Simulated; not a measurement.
System: ZnSe (zincblende type before straining), space group R3m, 2 atoms in the primitive cell, relaxed with r2SCAN, then under +1 % epitaxial 111 strain; a = 4.046 Å, c = 9.757 Å (hexagonal axes). Run without spin-orbit coupling: r2SCAN, built-in PAW set, 8×8×8 k mesh, 500 eV cutoff, fixed occupations. Run with it: r2SCAN, built-in PAW set, 8×8×8 k mesh, 500 eV cutoff, Fermi-Dirac smearing of 0.02 eV. Neither carries moments.

Without spin-orbit coupling the direct gap is 1.75 eV at Γ.

What does spin-orbit coupling change near the gap?

Answer. The vertical gap goes from 1.75 to 1.65 eV at Γ. The smallest gap over all k points computed narrows from 1.75 eV (valence top at Γ, conduction bottom at Γ) to 1.65 eV.

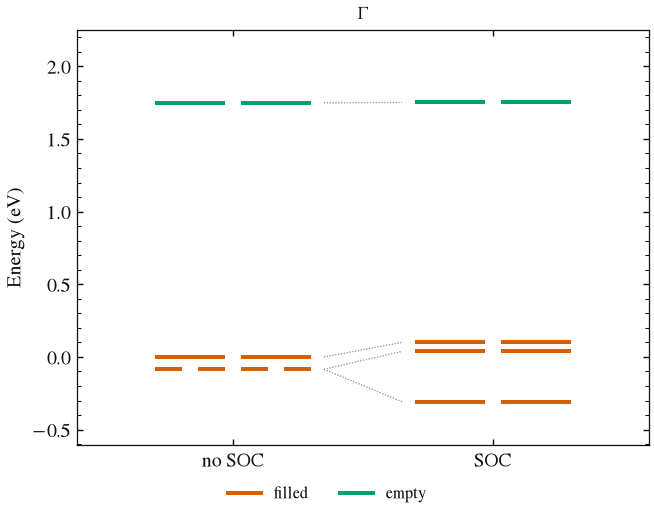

Levels at Γ, each bar one state with spin counted. Zero is the valence top without spin-orbit coupling, and the two sets are aligned on the mean of the six top valence states at Γ.

The PAW data sets were made with another functional. LDA, GGA and most meta-GGA functionals understate gaps.

Of two timed runs behind this (inputs of 2 atoms), the shorter needed 5.7 s of wall time and the longer 6 s, on 2 threads of AMD EPYC 7R13 (Zen 3), plus one NVIDIA H100 GPU for one of the runs. Of these: r2SCAN single point, 6 s on 2 threads. The hosts were shared with other jobs. The program was a development build.
